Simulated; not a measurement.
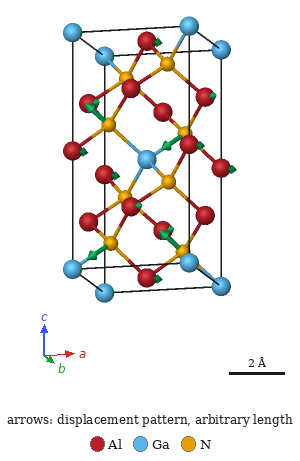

Normal modes of solid Al$_{3}$GaN$_{4}$ (a generated structure), space group I-42m (No. 121), at the zone centre. The optical levels lie at 254 (×2), 259, 356, 373 (×2), 461 (×2), 522, 580 (×2), 607, 615, 638, 640 (×2), 652 (×2), 688, 692 (×2) cm⁻¹. One mode is drawn. The green arrows are the displacements of the atoms (eigenvector over the root of the mass), of arbitrary overall length and sign. Style: ball-and-stick. Shown: the conventional cell (2 times the calculation's cell), from a free direction. Lengths and directions refer to the drawn axes.

Method: DFT PBE, scalar-relativistic, plane waves, PAW. Settings: plane-wave cutoff 420 eV; k-point mesh 8 × 8 × 8; occupations fixed; no spin polarisation.

Frequencies are those without the non-analytic (LO–TO) term.

Q: To which level does it belong?

A: The level at 580 cm⁻¹. This is the E mode (doubly degenerate; one member of the set is drawn), optical level 7 of 14, counted from below (close levels taken together), infrared- and Raman-active by symmetry. It stretches the Ga–N bonds (1.97 Å); the kinetic energy is shared as N 77 %, Al 20 %, Ga 3 %. Its infrared intensity is 49 (D/Å)²/amu for the set.

Timing: the PBE phonon run behind this took 8.5 min of wall time on 4 threads of Intel Xeon Platinum 8488C (Sapphire Rapids), with a peak memory of 3 GiB. The command was `dft run input.yaml --threads 4 --pin off --max-ram 8192MiB --backend cpu --events-out ev --progress --plain --runs-dir out`. The host was shared, so the time is rough. The program was a development build.
